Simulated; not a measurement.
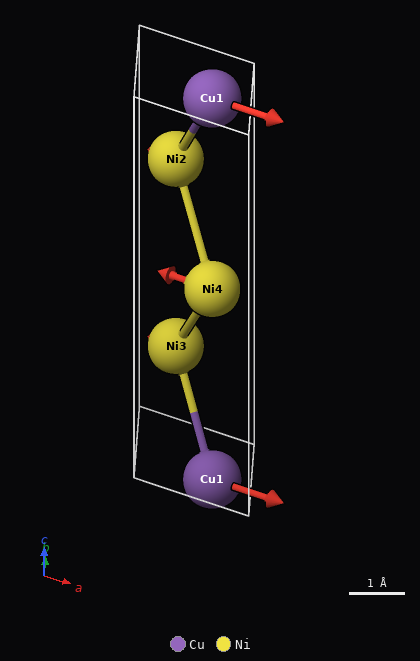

The lowest optical mode of solid CuNi₃ (a generated structure), space group P-6m2 (No. 187), at the zone centre. The red arrows are the displacements of the atoms (eigenvector over the root of the mass), of arbitrary overall length and sign. The picture is a ball-and-stick view of the cell of the calculation, seen from a free direction.

The calculation used DFT PBE, scalar-relativistic, plane waves, PAW. (plane-wave cutoff 420 eV; k-point mesh 24 × 24 × 6; occupations gaussian; smearing width 0.2 eV; collinear spin)

The frequencies depend somewhat on the k-mesh and the smearing.

Q: Is the structure stable against all modes at this point?

A: Yes: this softest mode has a real frequency, and so have all others here. That speaks for this wave vector alone: the rest of the zone isn't judged here. This is the E′ mode (doubly degenerate; one member of the set is drawn) at 85 cm⁻¹, the lowest optical level, infrared- and Raman-active by symmetry. The Cu sublattice moves against the Ni (1f) and Ni (2h) sublattices, along a; the kinetic energy is shared as Cu 66 %, Ni 34 %. In this calculation the crystal has no gap, so free carriers would screen its infrared response.

Timing: the PBE phonon run behind this needed 39 min of wall time on 4 threads of Intel Xeon at 2.7 GHz, with a peak memory of 5.9 GiB. The command was `dft run input.yaml --threads 4 --pin off --max-ram 8192MiB --backend cpu --events-out ev --progress --plain --runs-dir out`. The host was shared with other jobs. The program was a development build.
